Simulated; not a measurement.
## Electronic structure of CaZrF₆ in real space

```xyz
24
Lattice="7.0517 0.0000 0.0000 -3.5258 6.1069 0.0000 0.0000 0.0000 7.4207" Properties=species:S:1:pos:R:3 pbc="T T T"
Ca    0.0000    0.0000    0.0000
Ca    3.5259    2.0356    2.4736
Ca    0.0000    4.0713    4.9472
Zr    0.0000    4.0713    1.2368
Zr    0.0000    0.0000    3.7104
Zr    3.5259    2.0356    6.1839
F     2.1640    1.2494    0.0045
F    -1.3618    3.2850    2.4780
F     2.1641    5.3207    4.9516
F     3.5258    3.6082    0.0045
F     0.0000    5.6438    2.4780
F     0.0000    1.5725    4.9516
F     1.3618    0.7863    2.4692
F     4.8877    2.8219    4.9427
F     1.3619    4.8575    7.4163
F     5.6898    0.7863    2.4692
F     2.1640    2.8219    4.9427
F    -1.3618    4.8575    7.4163
F     3.5258    4.5345    2.4692
F     3.5258    0.4631    4.9427
F     0.0000    2.4988    7.4163
F     4.8876    1.2494    0.0045
F     1.3618    3.2850    2.4780
F    -2.1640    5.3207    4.9516
```

Space group R-3m; a structure from a database of computed crystals, not necessarily the ambient phase; started from the BaTiF6-166 prototype, which need not be the ambient phase.

Computed with DFT, PBEsol, plane waves, PAW.

Core electrons are frozen (PAW), and the valence fields are smoothed inside the atomic spheres.

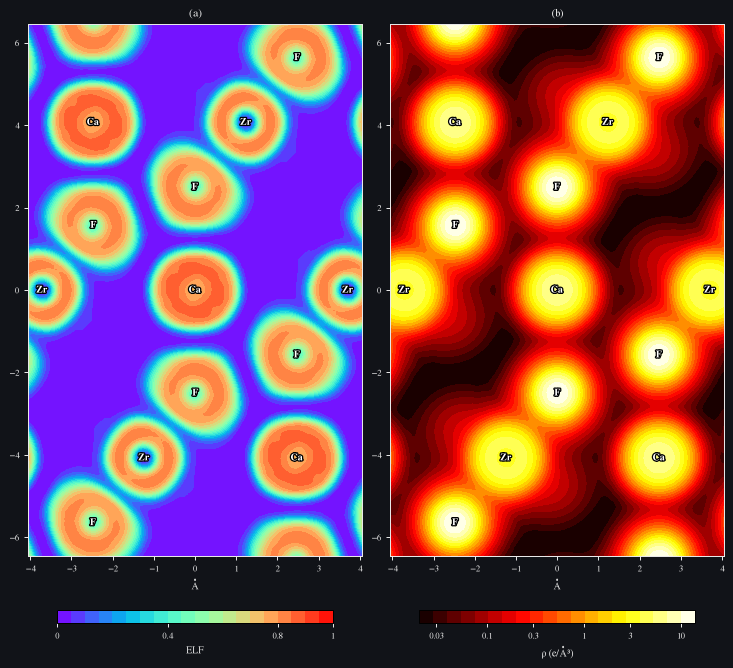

Figure 1. (a) electron localisation function; (b) valence pseudo-density on the (110) plane of the conventional cell.

Q: Interpret the plot.

A:
- The section cuts through Ca, Zr and F sites.
- Zr–F (2.00 Å): ρ at the midpoint is about 0.79 e/Å³; the ELF peaks at about 0.80 in the valence shell of F, 0.6 Å from its nucleus, and drops to about 0.20 between the two atoms; no shared electron pair shows on this line.
- Ca–F (2.50 Å): ρ at the midpoint is about 0.15 e/Å³; the ELF is about 0.05 at the midpoint (a largely ionic contact).
- Between the atoms the lowest density in this plane is 0.02 e/Å³.
- The features right at Ca and Zr lie inside the PAW spheres, where the map follows smoothed inner orbitals and isn't to be read closely.

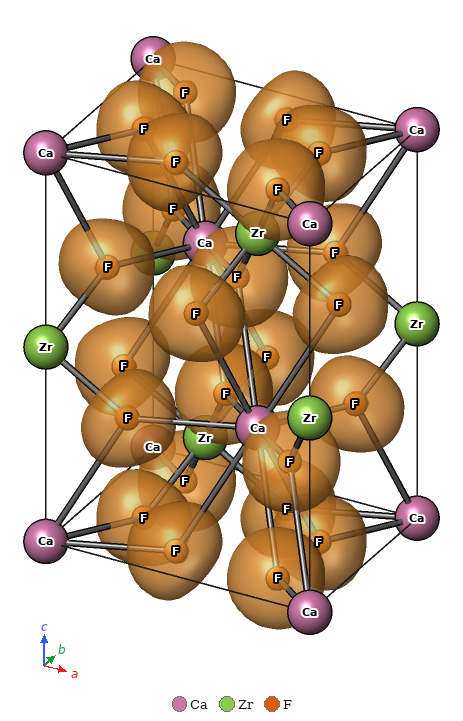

Figure 2. Isosurface of the ELF at 0.6 (orange), seen slightly off an axis. Core shells and regions of very low density are left out. Sticks mark near contacts.

Q: Describe the localisation domains.

A: The ELF exceeds this value in 18 regions wrapped around F (the valence shell of each), counted in one cell of 24 atoms. Regions shared between cells count once.

Q: Does the calculation give a band gap?

A: It is gapped, with a Kohn–Sham gap of 6.2 eV on the k-point mesh (the band edges may lie off the mesh, which would make the gap smaller).

The PBEsol relaxation behind this (8 atoms in its input) took 21 s on 4 threads of Arm Neoverse V1, with a peak memory of 0.52 GiB. Launch command: `dft run input.yaml --threads 4 --pin off --max-ram 4608MiB --backend cpu --events-out ev --progress --plain --runs-dir out`. The host was shared, so the time is rough. The program was a development build.
